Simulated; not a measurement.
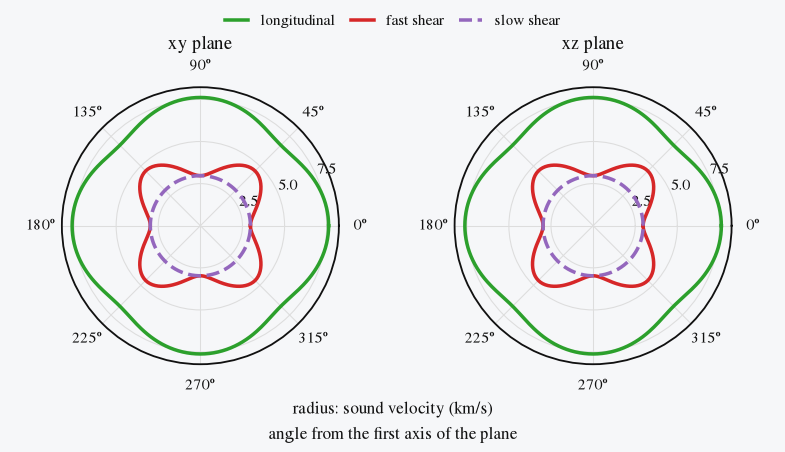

The figure shows the sound velocities against the direction of travel in the xy and xz planes, from the elastic constants and the density for SiRu, space group Pm-3m (No. 221) (cell built by us, not taken from a database).

Starting cell:
```
CELL_PARAMETERS angstrom
2.93692 0.00000 0.00000
0.00000 2.93692 0.00000
0.00000 0.00000 2.93692
ATOMIC_POSITIONS crystal
Si 0.50000 0.50000 0.50000
Ru 0.00000 0.00000 0.00000
```

How it was computed, with an electronic-structure code: elastic stress-strain coefficients at zero temperature from small strains of the given cell, Voigt order xx yy zz yz xz xy, Cartesian axes of the cell vectors; plane waves with PAW datasets, Γ-centred k mesh. Level: PBE, no spin polarisation.

wave cutoff 420 eV; k mesh 20×20×20; occupations Fermi–Dirac; smearing width 0.15 eV; ions relaxed; strain amplitude 0.005.

How fast does sound travel along the Cartesian axes?

Along x the longitudinal wave runs at 7.61 km/s and the transverse ones at 2.97 and 2.97 km/s, the same along y and z; along x + y they run at 6.76, 4.60 and 2.97 km/s (density 8.47 g/cm³).

Keep in mind: metal sensitive to the k mesh.

Cost: the PBE elastic-constant run behind this (2 atoms in its input) took 58 s on one thread of AMD EPYC 9R45 (Zen 5), with a peak memory of 0.77 GiB. Command: `dft run input.yaml --threads 1 --pin off --max-ram 2560MiB --backend cpu --events-out ev --progress --plain --runs-dir out`. The host was shared with other jobs. The program was a development build.
